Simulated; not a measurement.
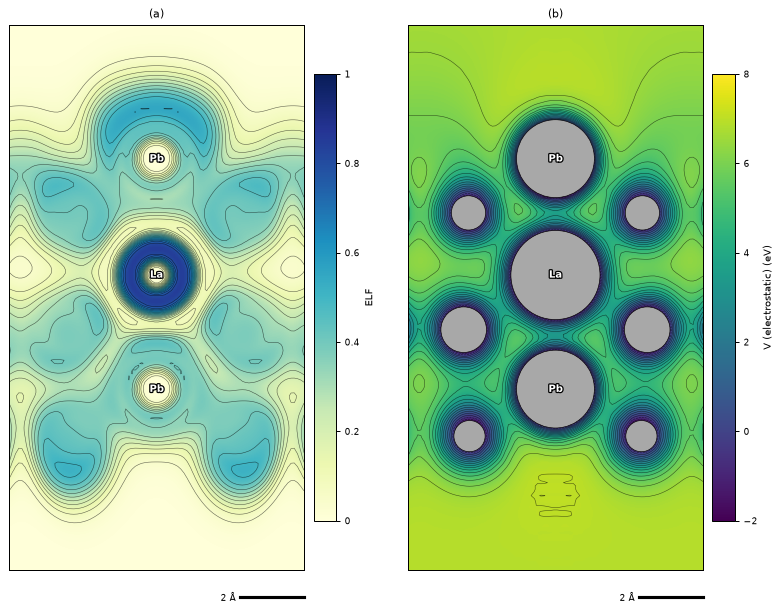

The picture shows: LaPb3 (slab). (a) electron localisation function; (b) electrostatic potential (local pseudopotential plus Hartree) felt by an electron on the (110) plane of the calculation cell, a cut from vacuum to vacuum. Grey discs cover the atomic cores in the potential map.

Built by placing these elements on a known structure type; computed without spin polarisation.

Method: DFT r2SCAN, scalar-relativistic, plane waves, PAW.

Core electrons are frozen (PAW), and the valence fields are smoothed inside the atomic spheres.

Input

```
crystal:
  lattice:
    - [4.9485070518, 0.0, 0.0]
    - [0.0, 6.9982457861, 0.0]
    - [0.0, 0.0, 23.7478072327]
  atoms:
    - { symbol: Pb, position: [0.5, 0.25, 0.3158186323] }
    - { symbol: Pb, position: [0.5, 0.75, 0.3158186323] }
    - { symbol: La, position: [0.0, 0.5, 0.3894911794] }
    - { symbol: Pb, position: [0.0, 0.0, 0.3894911794] }
    - { symbol: Pb, position: [0.5, 0.75, 0.4631637265] }
    - { symbol: Pb, position: [0.5, 0.25, 0.4631637265] }
    - { symbol: La, position: [0.0, 0.0, 0.5368362735] }
    - { symbol: Pb, position: [0.0, 0.5, 0.5368362735] }
    - { symbol: Pb, position: [0.5, 0.25, 0.6105088206] }
    - { symbol: Pb, position: [0.5, 0.75, 0.6105088206] }
    - { symbol: La, position: [0.0, 0.5, 0.6841813677] }
    - { symbol: Pb, position: [0.0, 0.0, 0.6841813677] }
basis:
  ecutwfc: 500
kpoints:
  mp_grid: { grid: [7, 5, 1] }
hamiltonian:
  xc: r2scan
scf:
  occupations: { method: gaussian, width: 0.1 }
output:
  forces: true
  eigenvalues: true
  write_density: true
  write_potential: true
  elf: true
  volumetric_format: npy
relax:
  adjacent_minimum: "off"
  f_tol: 0.02
  max_steps: 60
efield:
  axis: 3
  dipole_correction: true
  ramp_width: 0.04
```

Launched as:

```sh
dft run input.yaml --threads 4 --pin off --max-ram 10240MiB --backend cpu --events-out ev --progress --plain --runs-dir out
```

The fields are those of the run's last geometry, not of the input's.

> Interpret the plot.

The section cuts through Pb and La sites. The features right at La lie inside the PAW spheres, where the map follows smoothed inner orbitals and isn't to be read closely. Outside the cores the potential energy rises away from the atoms and is highest in the vacuum; its zero is arbitrary.

> Metal or insulator at this level of theory?

It has no gap at the Fermi level in this calculation.

Time and hardware: the r2SCAN relaxation behind this (12 atoms in its input) took 15 min on 4 threads of Arm Neoverse V1, with a peak memory of 4.1 GiB. The host was shared, so the time is rough. The program was a development build.
